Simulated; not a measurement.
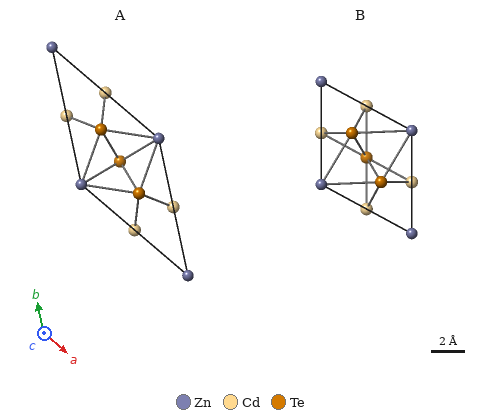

Two geometries of solid ZnCd2Te3 (built on the LaAl2Cu3-65 type type), drawn at one scale. One is the start of a relaxation, the other its converged end. The picture is a ball-and-stick view of the cell of the calculation, seen along the c axis.

Theory: DFT, PBEsol, plane waves, PAW. (plane-wave cutoff 420 eV; k-point mesh 4 × 4 × 4; occupations fermi dirac; smearing width 0.03 eV; no spin polarisation; cell and atoms relaxed; force threshold 0.01 eV/Å; at most 120 steps)

Question: Which of the two is the end point?

Answer: Structure A is the relaxed one. The largest moves relative to the cell, 0.35 Å, are those of Te atoms. Cd and Zn stay in place. The drawn cell changes as follows: a = b 6.379 → 8.691 Å (+36.3 %), c 5.064 → 4.022 Å (−20.6 %), γ 118.5° → 142.5°; the volume changes by +2.0 %. Near-neighbour distances that change, for instance: Cd–Te 3.189 → 4.346 Å, Te–Te 3.531 → 4.603 Å, Te–Zn 4.130 → 3.440 Å, Cd–Cd 3.263 → 2.791 Å. Bond angles that change, for instance: Cd–Te–Cd 144.1° → 106.9°, Cd–Te–Te 61.3° → 90.8°, Te–Te–Te 69.8° → 97.7°. The space group stays Cmmm (No. 65). After 26 accepted moves (31 points after the start) the energy has fallen by 0.837 eV per cell of the calculation. The largest force component goes from 0.35 to 0.0028 eV/Å. The pressure goes from −1.02 to 0.00 GPa. The line search rejected the trial steps at points 17, 29 of the run, counted from 0. At 3 points the geometry stayed and the basis and grid were re-selected for the new cell (energy shift of 21.9 meV per cell of the calculation at most each time). The run took 4.3 min on 2 threads of Arm Neoverse V1, on a shared host, peak memory 0.62 GiB.
